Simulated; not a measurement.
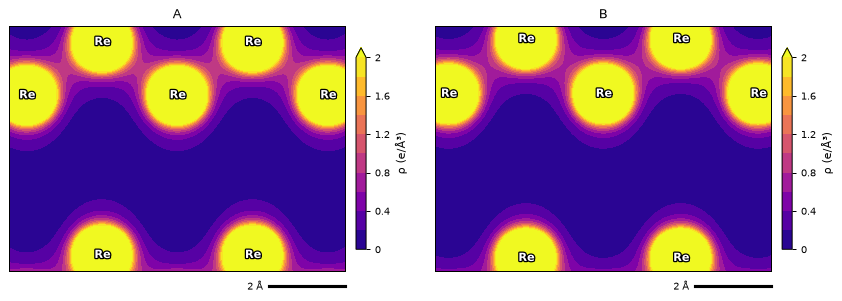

Re. The valence electron density of two cells that differ in size, on the (11̄0) plane of each (indices in the axes of the calculation cell), at one length scale and on one colour scale: B has 23.5 Å³ an atom and A 21.6.

Computed with DFT, BLYP, plane waves (420 eV) with PAW, scalar-relativistic.

The density is the valence pseudo-density of a PAW calculation; it isn't the true density close to the nuclei.

The larger cell:

```
CELL_PARAMETERS angstrom
0.00000 2.86233 2.86233
2.86233 0.00000 2.86233
2.86233 2.86233 0.00000
ATOMIC_POSITIONS crystal
Re 0.12500 0.12500 0.12500
Re 0.87500 0.87500 0.87500
```

The smaller cell: a = 3.937 Å, b = 3.937 Å, c = 3.937 Å, α = 60.00°, β = 60.00°, γ = 60.00°.

### What does the compression do to the bonding and the properties?

From the larger cell to the smaller, the shortest Re–Re contact goes from 2.48 to 2.41 Å, and the density at its midpoint from 0.77 to 0.85 e/Å³.

Run times: of two timed runs behind this (inputs of 2 atoms), the shorter needed 1.1 s of wall time and the longer 1.9 s, on 2 threads of Intel Xeon 6975P-C (Granite Rapids). Of these: BLYP equation of state, 1.1 s. The hosts were shared with other jobs. The program was a development build.
